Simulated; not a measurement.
## Molecular dynamics of C (part 3 of 3)

The same run, continued: C (slab, 19 atoms in the cell); DFT PBEsol, scalar-relativistic, plane waves, PAW, spin-polarised; cutoff 420 eV, 2×2×1 k-mesh, Fermi–Dirac smearing of 0.05 eV, collinear spins. It belongs to a series of runs on one base structure; here: dynamics from the start.

Geometry of the input (Å; fractional positions):
```
7.3980  0.0000  0.0000
-3.6990  6.4069  0.0000
0.0000  0.0000  11.0000
C  0.0038  -0.0002  0.0830
C  0.2229  0.1125  0.0912
C  0.0041  0.3330  0.0841
C  0.2241  0.4430  0.0851
C  0.0037  0.6658  0.0824
C  0.2227  0.7721  0.0906
C  0.3281  -0.0053  0.1178
C  0.5680  0.1150  0.1179
C  0.3357  0.3321  0.0892
C  0.5603  0.4445  0.0891
C  0.3356  0.6654  0.0890
C  0.5603  0.7778  0.0895
C  0.6732  -0.0027  0.0914
C  0.8923  0.1100  0.0831
C  0.6732  0.3378  0.0909
C  0.8923  0.4441  0.0825
C  0.6719  0.6669  0.0853
C  0.8918  0.7769  0.0841
C  0.4478  0.0540  0.2366
```

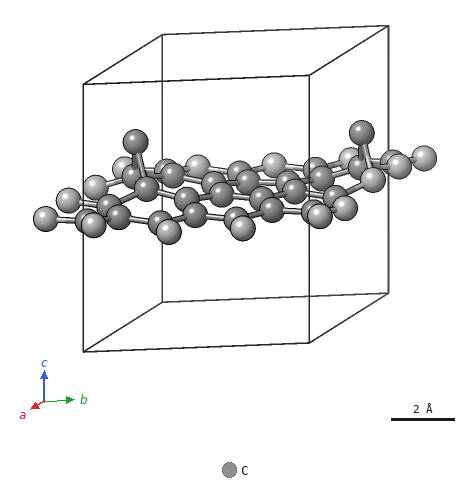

*The geometry at step 48 of the log (ball-and-stick view of the cell of the calculation, with the vacuum cut short, seen slightly off an axis; neighbours outside the cell are drawn fainter).*

Trajectory as extended XYZ, continued
```
19
Lattice="7.3980 0.0000 0.0000 -3.6990 6.4069 0.0000 0.0000 0.0000 11.0000" Properties=species:S:1:pos:R:3:forces:R:3 step=16 time_fs=16.0 energy=-4679.23158 temperature=577.3
C    -0.0015   -0.0170    0.9113    0.8147  -0.1693  -0.2547
C     1.2256    0.7217    1.0403   -0.4757   0.6642   0.0978
C    -1.1811    2.1473    0.7879   -1.9697  -1.6839   0.2949
C    -0.0368    2.8620    0.8191    4.1257   1.0809   1.3963
C    -2.4036    4.2888    0.9114   -2.4796  -1.8669   0.0401
C    -1.2091    4.9612    1.0361   -1.5963   1.8802  -0.1695
C     2.3838   -0.0289    1.3466    1.9378   0.3231   1.2459
C     3.8303    0.8606    1.3645   -0.5403  -3.2983  -0.0543
C     1.2834    2.1562    1.0625   -3.3939  -0.7329  -1.3768
C     2.4699    2.8676    1.0230    1.7296   0.2369   0.0890
C    -0.0373    4.3078    0.9487    3.4718  -1.7590  -0.6087
C     1.2727    5.0306    0.9060   -1.5721  -2.5086   1.3350
C     4.9827   -0.0280    1.0248    0.6467   3.6206  -0.7465
C     6.2006    0.6963    0.8398   -0.4367   0.2207   0.4452
C     3.7268    2.2047    0.9851    0.3523   0.9562  -0.1815
C     4.9889    2.8445    0.8376   -0.9194   1.5939  -0.2527
C     2.5027    4.2944    0.9712   -2.6286  -1.1761  -0.7228
C     3.6799    4.9344    0.9656    3.7944   2.7301  -0.2024
C     3.2171    0.3516    2.5954   -0.8607  -0.1120  -0.3743
19
Lattice="7.3980 0.0000 0.0000 -3.6990 6.4069 0.0000 0.0000 0.0000 11.0000" Properties=species:S:1:pos:R:3:forces:R:3 step=24 time_fs=24.0 energy=-4679.26408 temperature=629.9
C    -0.0193    0.0015    0.9197    3.4446  -1.1643   0.0907
C     1.2163    0.7109    1.0785   -0.2806   1.3498  -0.0240
C    -1.2138    2.1002    0.7453    0.5344   2.5647   0.6433
C    -0.0018    2.8616    0.8445    0.0568  -0.5448  -0.0004
C    -2.4425    4.2916    0.8830   -1.1545   0.6543   0.1317
C    -1.2611    5.0547    1.0256    1.0071  -3.9042  -1.3619
C     2.4324   -0.0082    1.4224   -1.3171   0.6254  -0.4906
C     3.8020    0.8552    1.3577    1.7939  -3.6678  -0.2324
C     1.2676    2.1241    1.0502   -1.1592   0.9929  -0.5644
C     2.5058    2.8799    1.0714   -0.7774  -1.4324  -0.0797
C    -0.0606    4.2998    0.8752    2.1188   0.8732   0.8911
C     1.2436    5.0382    0.9234   -0.5251  -0.4572   0.7083
C     5.0213    0.0698    0.9973   -2.9080  -2.8897  -0.2126
C     6.2154    0.6892    0.8310   -1.1295   2.6163  -0.0275
C     3.7314    2.1687    1.0480   -0.2734   4.0810  -1.3764
C     4.9458    2.8689    0.7800    0.8580  -0.6942   0.4564
C     2.4894    4.2773    0.9699   -1.3784   1.2754  -0.3752
C     3.6875    4.9917    0.9563    0.9734  -0.3435  -0.0792
C     3.2093    0.3361    2.5853    0.1163   0.0651   1.9030
19
Lattice="7.3980 0.0000 0.0000 -3.6990 6.4069 0.0000 0.0000 0.0000 11.0000" Properties=species:S:1:pos:R:3:forces:R:3 step=32 time_fs=32.0 energy=-4678.58901 temperature=449.4
C     0.0897   -0.0035    0.9258   -3.8791   2.8245  -0.3065
C     1.1891    0.7629    1.1112    1.8271  -0.1956   0.1563
C    -1.2434    2.1422    0.7449    2.2160   2.6048   0.6111
C     0.0410    2.8550    0.8736   -2.5532   1.1269  -0.9872
C    -2.5360    4.3201    0.8544    4.4014  -0.8968  -0.4250
C    -1.3106    4.9936    0.9825    2.4095   0.4601   0.1543
C     2.4128    0.0334    1.4841   -1.2398  -2.6737  -2.3440
C     3.8330    0.7206    1.3152   -1.6147   4.7234   0.4231
C     1.2238    2.1554    1.0354    1.3938   0.2017   0.2982
C     2.5056    2.8494    1.0854   -2.1058   3.0115  -0.7220
C    -0.0125    4.3112    0.8442   -1.8977  -0.2100   1.4392
C     1.1895    5.0210    0.9776    2.0121   0.5128  -0.5876
C     4.9788    0.0589    0.9760    1.1118  -2.4993  -1.0103
C     6.1768    0.7769    0.8148    1.2738  -3.0188   0.1810
C     3.7553    2.2851    1.0551    0.2299  -4.6889  -0.1104
C     4.9498    2.9045    0.7493   -0.7930  -0.3345   0.8848
C     2.4307    4.3088    0.9398    1.5800  -0.2994   0.6958
C     3.7319    5.0249    0.9465   -4.9986  -0.9821  -0.0374
C     3.2098    0.3092    2.6090    0.6266   0.3335   1.6867
19
Lattice="7.3980 0.0000 0.0000 -3.6990 6.4069 0.0000 0.0000 0.0000 11.0000" Properties=species:S:1:pos:R:3:forces:R:3 step=40 time_fs=40.0 energy=-4679.04512 temperature=732.1
C     0.0186    0.0915    0.9269   -0.7738  -1.2911   0.6237
C     1.2262    0.8226    1.1535   -1.0290  -1.7836  -0.8606
C    -1.1922    2.2473    0.7662   -2.0232  -3.2269   0.6400
C     0.0035    2.8767    0.8709    1.1329   1.4426  -0.4268
C    -2.4916    4.3378    0.8208   -0.9178   0.0405   0.2053
C    -1.2443    4.9440    0.9249   -1.0828   3.3703   0.8820
C     2.3833   -0.0189    1.4263    2.2822  -0.1307  -0.2633
C     3.7858    0.7580    1.2663   -0.1680   0.7421   0.9313
C     1.2522    2.2142    1.0336   -0.5136  -0.9696   0.2790
C     2.4585    2.9351    1.0543    2.7511  -1.4560  -0.1341
C    -0.0266    4.3023    0.8784    0.5449  -0.5481   0.7233
C     1.2066    4.9972    1.0102    0.2756   0.1195  -1.0866
C     4.9804   -0.0460    0.9083   -0.8830   3.8351   0.9915
C     6.1789    0.7708    0.8540    0.0163   0.1447  -0.5731
C     3.7740    2.2590    1.0681   -2.5316  -1.6023  -0.6324
C     4.9568    2.9523    0.7943   -0.3302  -1.5921   0.2898
C     2.4444    4.3264    0.9376   -1.0290  -1.0652   0.6344
C     3.6160    4.9891    0.9544    4.2832   3.8109  -0.6183
C     3.2074    0.2960    2.6716   -0.0042   0.1600  -1.6051
19
Lattice="7.3980 0.0000 0.0000 -3.6990 6.4069 0.0000 0.0000 0.0000 11.0000" Properties=species:S:1:pos:R:3:forces:R:3 step=48 time_fs=48.0 energy=-4679.15592 temperature=743.1
C    -0.0553    0.1322    0.9668    3.6541  -2.1745   0.5183
C     1.2053    0.8059    1.1728   -0.1024   0.3214  -1.0136
C    -1.2090    2.2147    0.8159   -0.6741   0.1653   0.6779
C     0.0103    2.9482    0.8600    0.0207  -2.6331   0.3204
C    -2.4541    4.3608    0.8392   -1.2694   0.7053   0.0315
C    -1.2041    5.0405    0.8793   -1.3352  -2.1642   0.2467
C     2.4343   -0.0623    1.3418   -0.2328   4.3143   0.9914
C     3.7194    0.8309    1.2883    1.2976  -3.5611   0.5052
C     1.2619    2.2382    1.0195   -0.3761  -1.5154   0.2933
C     2.5134    2.9613    1.0055   -0.7776  -2.9879   0.2976
C    -0.0029    4.3232    0.9369   -0.4725   0.6790  -0.5387
C     1.2245    5.0015    0.9898    0.3243   1.9528  -0.3438
C     4.9647    0.0032    0.9052   -1.5970   1.7023   1.5197
C     6.1586    0.7674    0.8900   -1.9743   2.1306  -0.6213
C     3.7007    2.2019    1.0423    1.1636   3.3580  -0.8082
C     4.9540    2.9494    0.8719   -0.9534  -1.4413  -0.2257
C     2.4492    4.3233    0.9557    2.0079   2.5114  -0.1820
C     3.6503    5.1093    0.9284    1.4018  -1.6910  -0.0254
C     3.1925    0.2566    2.6783   -0.1055   0.3281  -1.6434
19
Lattice="7.3980 0.0000 0.0000 -3.6990 6.4069 0.0000 0.0000 0.0000 11.0000" Properties=species:S:1:pos:R:3:forces:R:3 step=56 time_fs=56.0 energy=-4678.87071 temperature=690.1
C     0.0127    0.1083    1.0021   -2.3499   2.2907  -0.5542
C     1.1795    0.7850    1.1375    2.3300   1.9635  -0.3659
C    -1.2637    2.1925    0.8900    1.2739   3.2423   0.3083
C     0.0343    2.9158    0.8542   -1.6698   0.9686   1.2215
C    -2.4627    4.3946    0.8741    1.1643  -1.4685  -0.3724
C    -1.2266    5.0641    0.8556    1.1439  -0.6389   1.2290
C     2.4720    0.0498    1.2708   -2.7823  -1.0870  -0.0474
C     3.7242    0.7844    1.3287   -0.0837   3.1185  -0.9284
C     1.2454    2.2108    1.0298   -0.1565  -0.3709  -0.2874
C     2.5144    2.8925    0.9748   -2.0658   4.0137   0.0623
C     0.0359    4.3928    0.9522   -0.8099  -1.9934  -1.3461
C     1.2713    5.1180    0.9350   -0.0382  -0.9783   0.4784
C     4.8851    0.1191    0.9380    2.8450  -1.6492   0.1727
C     6.0866    0.8314    0.9227    2.5517  -2.1183  -0.2123
C     3.7068    2.2587    0.9764   -0.1932  -2.4842   1.4412
C     4.8878    2.9201    0.9373    2.4236   2.3077  -0.9644
C     2.5317    4.4127    0.9577   -0.5341  -1.2019  -0.7493
C     3.7691    5.1619    0.9029   -2.8141  -4.1320   0.6250
C     3.1819    0.2378    2.6132   -0.2350   0.2176   0.2894
19
Lattice="7.3980 0.0000 0.0000 -3.6990 6.4069 0.0000 0.0000 0.0000 11.0000" Properties=species:S:1:pos:R:3:forces:R:3 step=64 time_fs=64.0 energy=-4678.81212 temperature=772.8
C    -0.0213    0.1880    1.0132    0.7405  -3.2293  -0.7080
C     1.2188    0.8408    1.1232   -2.1406  -0.5171  -0.8548
C    -1.2517    2.2851    0.9813    0.6203  -1.0865  -0.0569
C    -0.0062    2.9004    0.8927    1.0595   2.6172   0.7213
C    -2.4083    4.3718    0.8701   -0.2121  -0.3111   0.0666
C    -1.1991    5.0484    0.8841    1.2120   1.6024   0.4672
C     2.4022    0.1299    1.2069    2.6594  -4.1244   0.8407
C     3.7330    0.8417    1.3520   -0.4445   1.2652  -1.0698
C     1.2320    2.1835    1.0175   -0.4085   3.9845  -0.3996
C     2.4413    2.9662    0.9527    2.5361   0.3775   0.3049
C     0.0723    4.3850    0.8888   -1.0972  -0.1686  -0.0587
C     1.2977    5.2049    0.8970    0.1752  -3.1120   0.4094
C     4.9327    0.1739    0.9652    0.5962  -1.6952  -0.0824
C     6.1221    0.8598    0.9721    2.1647   0.7626   0.0317
C     3.7108    2.2664    1.0010   -1.8807   1.3884   0.9921
C     4.9214    2.9706    0.9731    0.1666  -0.1512  -0.7773
C     2.5749    4.4502    0.9402   -3.9837  -2.3379  -0.8493
C     3.7830    5.0589    0.8976   -0.9908   4.4633   0.7493
C     3.1704    0.2384    2.5732   -0.7726   0.2721   0.2738
19
Lattice="7.3980 0.0000 0.0000 -3.6990 6.4069 0.0000 0.0000 0.0000 11.0000" Properties=species:S:1:pos:R:3:forces:R:3 step=72 time_fs=72.0 energy=-4678.88951 temperature=665.3
C    -0.0284    0.1435    1.0100    3.0826   0.1879  -0.0060
C     1.1796    0.9107    1.1056    0.9910  -0.7217  -0.9518
C    -1.2128    2.3299    1.0628    0.4624  -1.6364  -0.4682
C    -0.0130    3.0219    0.9580    0.7577  -1.1710  -0.2419
C    -2.3473    4.3443    0.8465   -2.5162   4.0450   0.9215
C    -1.1305    5.0846    0.9031   -2.0064  -1.1727  -1.0888
C     2.4045    0.0707    1.1847    1.0918   1.9262   0.6302
C     3.7247    0.9424    1.3352    0.4521  -2.0206  -0.2496
C     1.1969    2.3167    0.9773    1.6114  -1.8612   0.5756
C     2.4701    3.0347    0.9237   -1.4095  -1.2596   0.3759
C     0.0611    4.3724    0.8291    0.1403   4.2596   0.7332
C     1.3162    5.1819    0.8524   -1.3018  -1.0336   0.6298
C     5.0263    0.1578    1.0028   -1.3755   1.4216   0.2741
C     6.2430    0.9109    1.0096   -3.3045  -0.9534   0.3426
C     3.6380    2.3657    1.0659    3.1918  -0.8201  -0.3258
C     4.9717    2.9971    0.9762   -2.1962  -0.9655  -0.0664
C     2.4863    4.4161    0.8991    2.3569   2.7425  -0.4547
C     3.7496    5.1328    0.9535   -0.2164  -1.5729  -0.5929
C     3.1079    0.2416    2.5198    0.1885   0.6060  -0.0367
19
Lattice="7.3980 0.0000 0.0000 -3.6990 6.4069 0.0000 0.0000 0.0000 11.0000" Properties=species:S:1:pos:R:3:forces:R:3 step=80 time_fs=80.0 energy=-4678.64174 temperature=754.7
C     0.0677    0.0963    1.0266   -1.6004   3.8792  -0.1868
C     1.1723    0.9053    1.0725    2.9658   0.2797  -0.4191
C    -1.1443    2.3050    1.1111   -1.2907   2.6696  -1.3322
C     0.0463    3.1138    0.9825   -1.5212  -1.4975  -0.3649
C    -2.3714    4.4664    0.8553   -2.7014  -2.8754   0.4175
C    -1.1791    5.1073    0.8726    0.3466   1.9928  -0.8603
C     2.4747    0.1126    1.1543   -1.9161   1.4089  -0.9537
C     3.7423    0.9343    1.3066    1.6482   0.2078  -0.1420
C     1.2059    2.3630    0.9693    1.8562  -1.9930   0.4703
C     2.4638    3.0414    0.9103    0.3266   0.7437   0.3642
C     0.0847    4.5379    0.8215   -2.4769  -3.7482   0.7112
C     1.2836    5.1495    0.8516    2.1212   4.9109   0.4905
C     5.0485    0.2165    1.0292   -1.5921  -1.0193  -0.3067
C     6.2592    0.9113    1.0246   -0.6783  -1.9393   0.3798
C     3.6996    2.4326    1.1285    0.4780  -2.9685  -1.1665
C     4.9539    2.9930    0.9439    1.5909   1.7521   0.8971
C     2.5016    4.4685    0.8338    0.4106  -1.1752   0.5874
C     3.7337    5.1373    0.9610    1.3023  -1.4332  -0.7310
C     3.0553    0.2631    2.4523    0.7307   0.8049   2.1454
```

Summary

| quantity | value |
| --- | --- |
| outcome | finished |
| mean temperature over the second half | 697 K |
| trajectory | 80 steps, 80 fs |
| ensemble | nvt_langevin |
| temperature in the input | 900.0 K |
| time step | 1 fs |
| electrons treated | 76 |
| potential energy (free energy of the electrons) (last step) | −4678.6417 eV |
| Fermi energy (last step) | −1.131 eV |
| net moment of the cell (last step) | 0.00 μB |
| integrated absolute moment (last step) | 0.00 μB |
| largest force (length of the vector) (last step) | 5.372 eV/Å |
| hardware | 1 thread of Intel Xeon (Granite Rapids), 16 GiB of memory available, shared host |
| wall time | 16 min |
| peak memory | 0.85 GiB |

Notes

Warnings of the run: starting moments were lost or changed. The input asks for low accuracy. The k-point mesh may be coarse for a cell of this size, so the results may not be converged. So short a trajectory is not equilibrated. The logged temperature at the start can lie below the typed one, since it is counted over all degrees of freedom.
